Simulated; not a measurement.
System: zincblende BeSe, space group F-43m, 2 atoms in the primitive cell. The cell is scaled uniformly. Computed with an electronic-structure code: PBE, built-in PAW set, no spin polarisation, no spin-orbit coupling, 14×14×14 k mesh, 420 eV cutoff.

At a = 5.177 Å the lowest conduction levels at the points plotted lie 4.23 eV (Γ) and 2.67 eV (X) above the valence top at Γ.

How does each level move from a = 5.107 Å to a = 5.245 Å?

Answer. Γ falls by 0.59 eV and X rises by 0.16 eV. Straight lines against ln V have slopes of −7.3 eV at Γ and +2.1 eV at X.

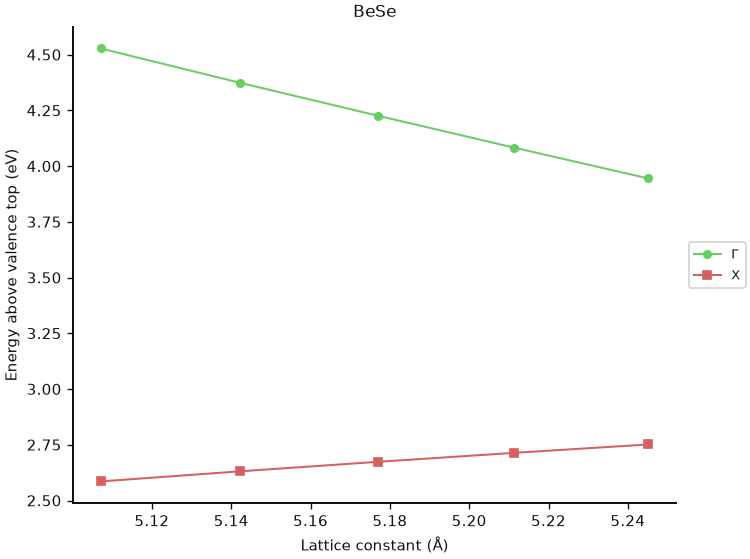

Lowest conduction level at Γ, counted from the valence-band top at Γ, and the lowest one over the whole k mesh, at X.

| cell | Γ (eV) | X (eV) | pressure (GPa) |
| --- | --- | --- | --- |
| a = 5.107 Å | 4.53 | 2.59 | 3.4 |
| a = 5.142 Å | 4.37 | 2.63 | 1.6 |
| a = 5.177 Å | 4.23 | 2.67 | 0.0 |
| a = 5.211 Å | 4.08 | 2.71 | −1.4 |
| a = 5.245 Å | 3.94 | 2.75 | −2.7 |

Spin-orbit coupling is left out, which matters for Se. LDA, GGA and most meta-GGA functionals understate gaps.

Timing: 5 timed runs behind this (inputs of 2 atoms) took 4.3 to 21 s of wall time each (median 4.9 s), on one thread (processor not recorded). The program was a development build.
